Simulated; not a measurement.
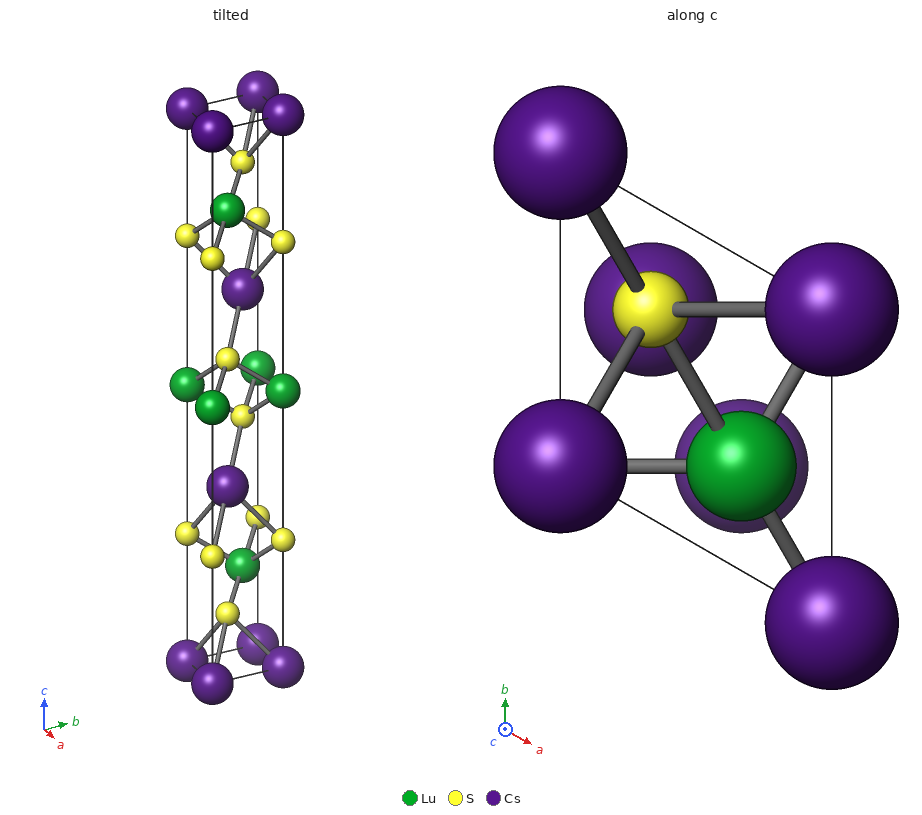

A ball-and-stick rendering, viewed slightly off an axis and along the c axis. Atoms at the boundary of the conventional unit cell (the box) are drawn once for each face, edge or corner they touch. Cell: a = 3.99 Å, b = 3.99 Å, c = 22.83 Å, α = 90.00°, β = 90.00°, γ = 120.00°.

Note that this is a generated cell, made by putting these elements into a known structure type (the compound may or may not exist in this form), and that it hasn't been relaxed. It was the input of a calculation with the program.

In words:

Answer. The stoichiometry is CsLuS$_{2}$. Space group: R-3m (No. 166). Lattice: rhombohedral (trigonal R). Content of the cell: 3 Cs, 3 Lu, 6 S (Z = 3). Around each Lu lie six S in an octahedral arrangement at about 2.7 Å. About every S there are three Lu and three Cs in a distorted octahedral arrangement (about 2.7 Å to Lu, 3.3 Å to Cs). The neighbours of Cs are six S at about 3.3 Å. With all bonds counted the structure is a three-dimensional framework. Leaving out the bonds to Cs, what remains is LuS2 layers parallel to (001).

Calculation details: unnamed code, DFT, PAW plane waves, PBEsol; a cutoff energy of 420 eV, k-points about 0.23 Å⁻¹ apart, cold smearing of 0.13 eV, no spin polarisation.

How large a gap does the method give, if there is one?

Answer. A semiconductor at this level, with a gap of 1.83 eV on the k-mesh.

What net charge does each kind of atom have (Bader)?

Answer. Cs +0.74 e; Lu +1.89 e; S -1.32 e.

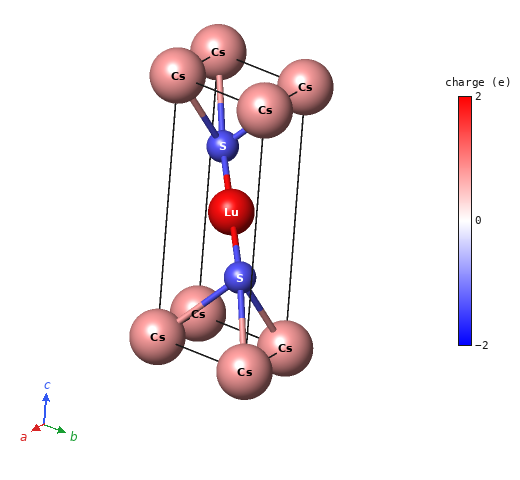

The atoms coloured by those charges. The run's cell of 4 atoms is drawn, so axes and origin can differ from the first picture.

Does the calculation find this structure at rest?

Answer. No. The largest force is 0.63 eV/Å, on S. The pressure is 0.3 GPa. The stress isn't hydrostatic: its largest component is 2.5 GPa in size.

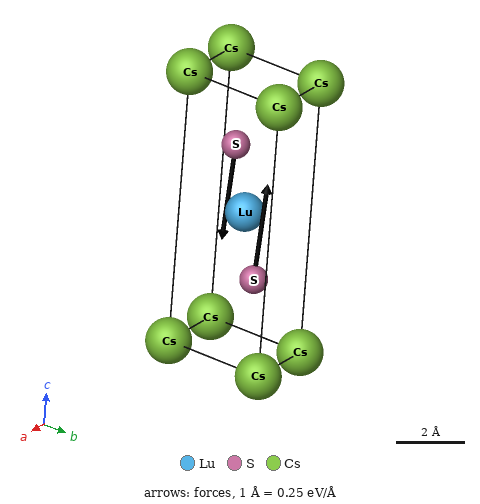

The forces as arrows. The run's cell of 4 atoms is drawn, so axes and origin can differ from the first picture.

Run time: the run behind this (4 atoms in its input) took 28 s on one thread (processor not recorded). The program was a development build.
